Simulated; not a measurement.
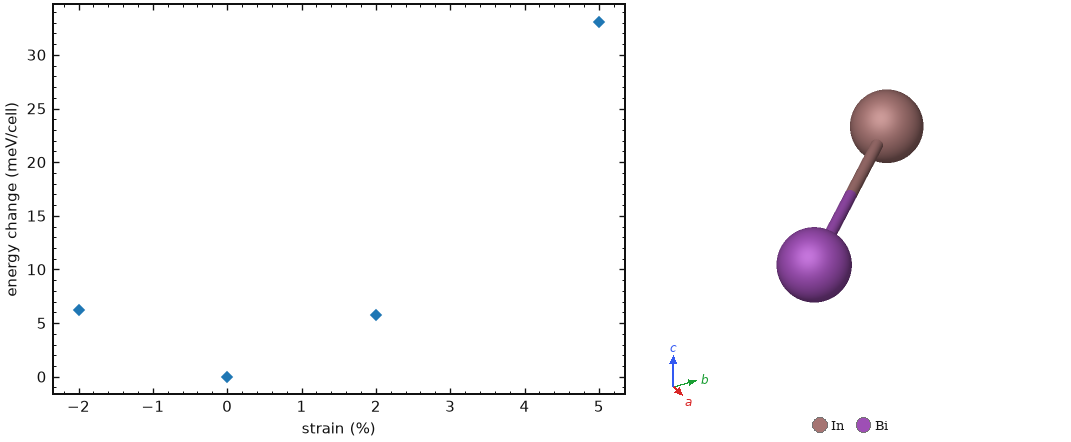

Plotted: energy change against strain for InBi (a slab or sheet, periodic in two directions). The slab (repeated in the plane, vacuum cut away) is drawn beside the plot.

The given structure:
```yaml
crystal:
  lattice:
    - [4.77050, 0.00000, 0.00000]
    - [-2.38530, 4.13140, 0.00000]
    - [0.00000, 0.00000, 28.00000]
  atoms:
    - { symbol: In, position: [0.33333, 0.66667, 0.51553] }
    - { symbol: Bi, position: [0.66667, 0.33333, 0.48447] }
```

How it was computed, with an electronic-structure code: a free-standing sheet under strain in its plane, atoms relaxed at each strain, energy counts from the given unstrained cell, the sheet is isolated along c, plane waves with PAW datasets, Γ-centred k mesh. Level: PBE with D3(BJ), no spin polarisation.

- wave cutoff: 420 eV
- k mesh: 9×9×1
- occupations: Gaussian
- smearing width: 0.01 eV
- boundary: isolated
- strain kind: along x

Q: Is the given structure stable along this path?

A: Yes: the energy rises on both sides of the starting structure, which is therefore a minimum along this path.

Caveats: a crossing between the sampled k points may be missed; odd k mesh can miss points on the zone edge; xc potential rough in thin density.

Wall time of the runs with 2 atoms in the input: PBE+D3(BJ) cell relaxation, 63 s; PBE+D3(BJ) relaxation (3 runs), 2.1 to 2.4 min each. They ran on one thread (processor not recorded). Launch command: `dft run input.yaml --threads 1 --pin off --max-ram 3072MiB --backend cpu --events-out ev --progress --plain --runs-dir out`. Each time covers all that its run computed. The program was a development build.
